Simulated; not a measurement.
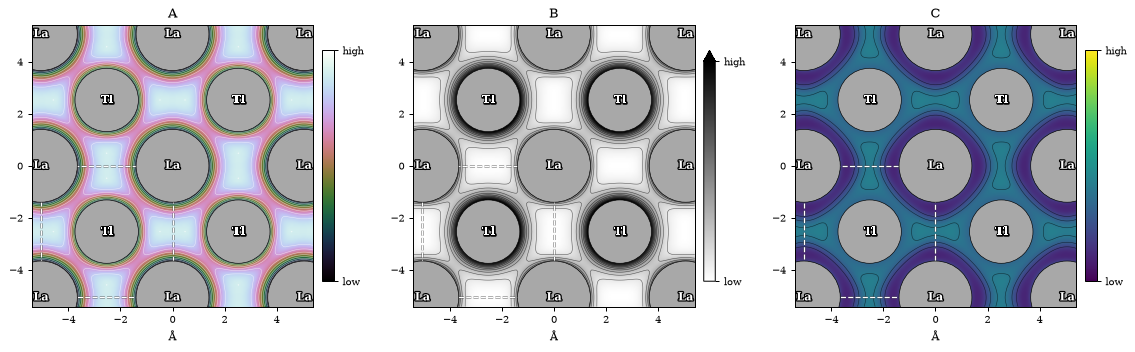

La₃Tl: 3 fields on the (100) plane of the conventional cell, with unlabelled colour scales. Grey discs cover the atomic cores.

Space group Pm-3m; started from the antiAuCu3 prototype.

Method: DFT PBE, scalar-relativistic, plane waves, PAW.

Input

```
crystal:
  lattice:
    - [5.0600023955, 0.0, 0.0]
    - [0.0, 5.0600023955, 0.0]
    - [0.0, 0.0, 5.0600023955]
  atoms:
    - { symbol: La, position: [0.0, 0.5, 0.5] }
    - { symbol: La, position: [0.5, 0.5, 0.0] }
    - { symbol: La, position: [0.5, 0.0, 0.5] }
    - { symbol: Tl, position: [0.0, 0.0, 0.0] }
basis:
  ecutwfc: 420
  ecutrho_ratio: 4
kpoints:
  mp_grid: { grid: [8, 8, 8] }
hamiltonian:
  xc: pbe
scf:
  occupations: { method: gaussian, width: 0.05 }
output:
  forces: true
  stress: true
  eigenvalues: true
  eigenstates:
    nscf_kmesh: { grid: [10, 10, 10] }
    de_dk: true
    e_range: [-2.5, 2.5]
  write_density: true
  write_potential: true
  elf: true
  volumetric_format: npy
```

Command:

```sh
dft run input.yaml --threads 4 --pin off --max-ram 9216MiB --backend cpu --events-out ev --progress --plain --runs-dir out
```

Below, planes, directions and counts refer to the conventional cell (a = 5.06 Å, b = 5.06 Å, c = 5.06 Å, α = 90.00°, β = 90.00°, γ = 90.00°).

Q: Match the panels to the quantities (electron localisation function, electrostatic potential energy of an electron and valence pseudo-density).

A: Panel A: electrostatic potential energy of an electron (low next to the atoms, rising into the space between them). Panel B: valence pseudo-density. Panel C: electron localisation function. From the grid: La–Tl (3.58 Å): ρ is about 0.12 e/Å³ halfway; the ELF is about 0.20 at the midpoint (no localised pair shows between them).

The PBE single point behind this (4 atoms in its input) took 4.6 s on 4 threads of Arm Neoverse V2, with a peak memory of 0.5 GiB. The host was shared, and the program was a development build.
